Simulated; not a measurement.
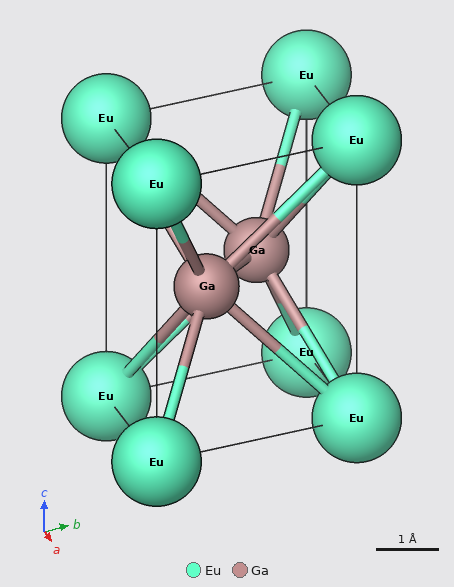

Shown here is a ball-and-stick view of the crystal, taken slightly off an axis. The outline marks the conventional unit cell.

Cell parameters: a = 4.29 Å, b = 4.29 Å, c = 4.64 Å, α = 90.00°, β = 90.00°, γ = 120.00°.

Treated as bonds: Eu–Ga up to 3.80 Å, Ga–Ga up to 2.77 Å (cut-off distances).

> Which compound is drawn?

EuGa$_{2}$. The cell holds 1 Eu, 2 Ga, counting shared atoms by their share.

> Which space group describes the structure?

P6/mmm (No. 191), with Eu on 1a and Ga on 2d.

> Which known structure type is this?

AlB₂ type.

> Describe the bonded network.

The bonds build a three-dimensional framework.

The structure was taken from a structure type known for this compound. Earlier steps of the study, as a rule a relaxation of our own, may have changed the cell and positions, so they can lie some per cent off the listed ones. It was run through an electronic-structure code as a DFT input.

Time and hardware: the PBE+U single point behind this (3 atoms in its input) took 17 s (wall time) on 4 threads of Arm Neoverse V1, with a peak memory of 1 GiB. The host was shared, and the program was a development build.
